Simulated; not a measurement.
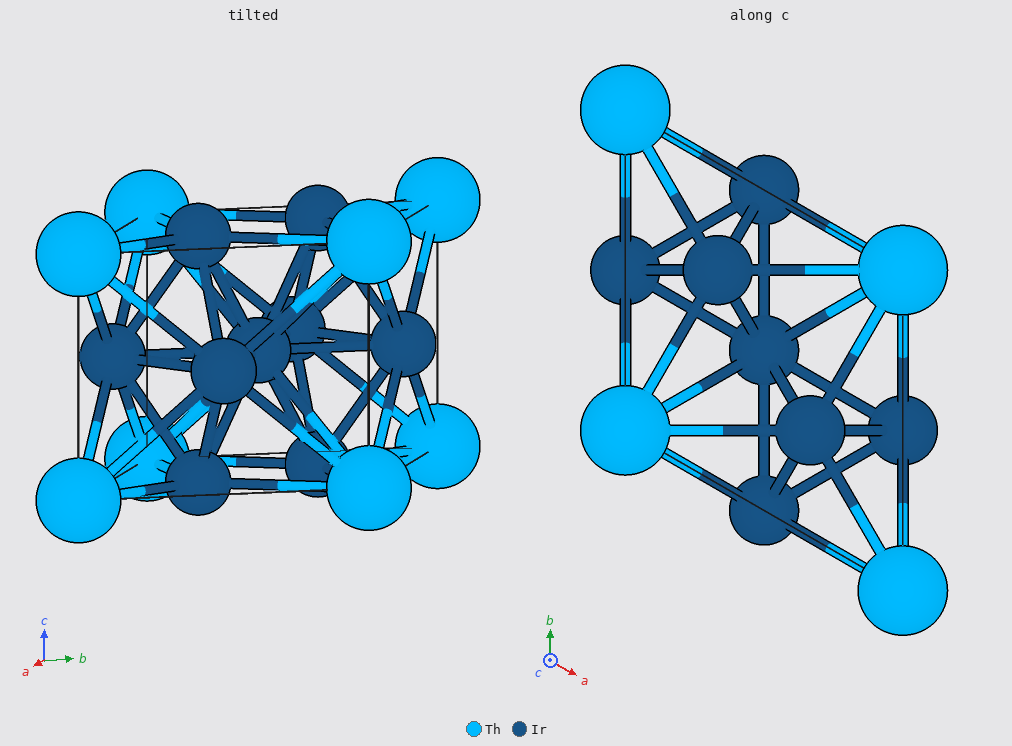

View slightly off an axis and along the c axis, drawn as a ball-and-stick model. The lines enclose the conventional unit cell; boundary atoms appear with their images.

ThIr$_{5}$, CaCu₅ type, space group P6/mmm (No. 191), a = 5.330 Å, b = 5.330 Å, c = 4.367 Å, α = 90.00°, β = 90.00°, γ = 120.00°. The structure comes from a structure type known for this compound. Earlier steps of the study may have refined or changed the cell and positions. An electronic-structure calculation with the program was run on it.

This one geometry was computed with an electronic-structure code (DFT, plane waves, PAW) at four levels of theory: PBE with spin-orbit coupling, PBEsol, LDA and r2SCAN.

### Which level gives the highest pressure at this volume, and what does that say about its equilibrium volume?

Highest: PBE with spin-orbit coupling (0.2 GPa), which points to the largest equilibrium volume. Lowest, with the smallest volume: LDA (-12.4 GPa). Levels within 0.5 GPa of each other can't be told apart.

### How does the band gap change with the level of theory?

All levels give a metal.

### Collect the results in a table.

| level | cutoff (eV) | k-mesh of the run's cell | gap (eV) | pressure (GPa) |
| --- | --- | --- | --- | --- |
| PBE with spin-orbit coupling | 420 | 6×6×8 | metal | 0.2 |
| PBEsol | 420 | 6×6×8 | metal | -8.2 |
| LDA | 420 | 6×6×8 | metal | -12.4 |
| r2SCAN | 500 | 6×6×8 | metal | -4.2 |

Gaps are taken on the k-mesh, the band path or extra points of each run.

Wall time of the runs with 6 atoms in the input: LDA single point, 5 s; PBEsol single point, 5.1 s; r2SCAN single point, 13 s; PBE single point with spin-orbit coupling, 50 s. They ran on 4 threads of AMD EPYC 7R43 (Zen 3). Launch command: `dft run input.yaml --threads 4 --pin off --max-ram 8192MiB --backend cpu --events-out ev --progress --plain --runs-dir out`. This isn't a like-for-like benchmark. The hosts were shared, so the times are rough. The program was a development build.
